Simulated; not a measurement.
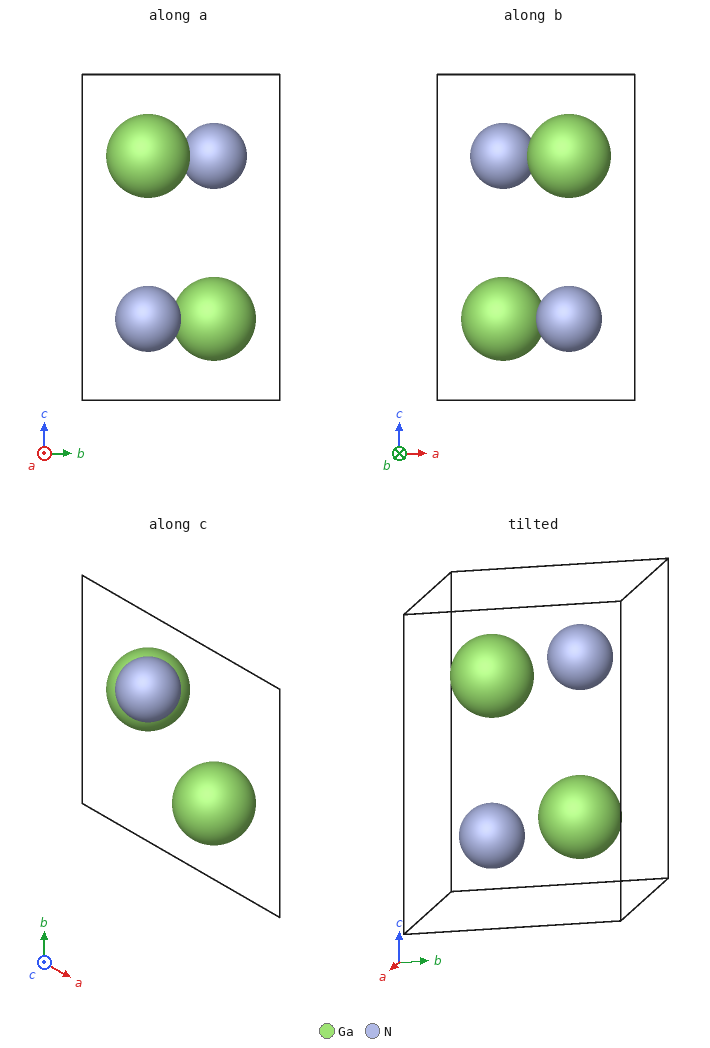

The crystal in a spheres-only representation, seen along the a axis, along the b axis, along the c axis and slightly off an axis. The parallelepiped is the conventional unit cell.

Lattice parameters: a = 3.307 Å, b = 3.307 Å, c = 4.723 Å, α = 90.00°, β = 90.00°, γ = 120.00°. Put a along x and b in the xy plane.

Express the structure as a POSCAR file.

```
Ga N
1.0
     3.307    0.000    0.000
    -1.653    2.864    0.000
     0.000    0.000    4.723
Ga N
2 2
Direct
  0.3333 0.6667 0.2500
  0.6667 0.3333 0.7500
  0.6667 0.3333 0.2500
  0.3333 0.6667 0.7500
```

It goes back to a structure type filled with these elements by a generator (whether the compound takes this form wasn't checked). It is drawn as it came out of a relaxation with DFT, PBEsol, plane waves, PAW.

Time and hardware: the PBEsol relaxation behind this (4 atoms in its input) took 25 s on 2 threads of Arm Neoverse N1, with a peak memory of 0.37 GiB. The host was shared, so the time is rough. The program was a development build.
